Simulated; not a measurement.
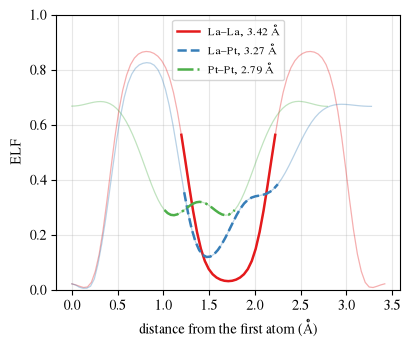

*LaPt2. Electron localisation function along straight lines between neighbouring atoms. Thin, pale parts lie inside the atomic spheres.*

Space group Fd-3m; built by placing these elements on a known structure type; computed pressure about −4 GPa in this cell.

Level of theory: DFT, PAW plane waves, r2SCAN.

Core electrons are frozen (PAW), and the valence fields are smoothed inside the atomic spheres.

### What can be read from the curves?

La–La (3.42 Å): the ELF is about 0.05 at the midpoint; no shared electron pair shows on this line.
La–Pt (3.27 Å): the ELF is about 0.15 at the midpoint: no shared electron pair shows on this line.
Pt–Pt (2.79 Å): the ELF is about 0.30 at the midpoint: no localised pair shows between them.

Timing: the run behind this (6 atoms in its input) took 85 s on one thread (processor not recorded). The program was a development build.
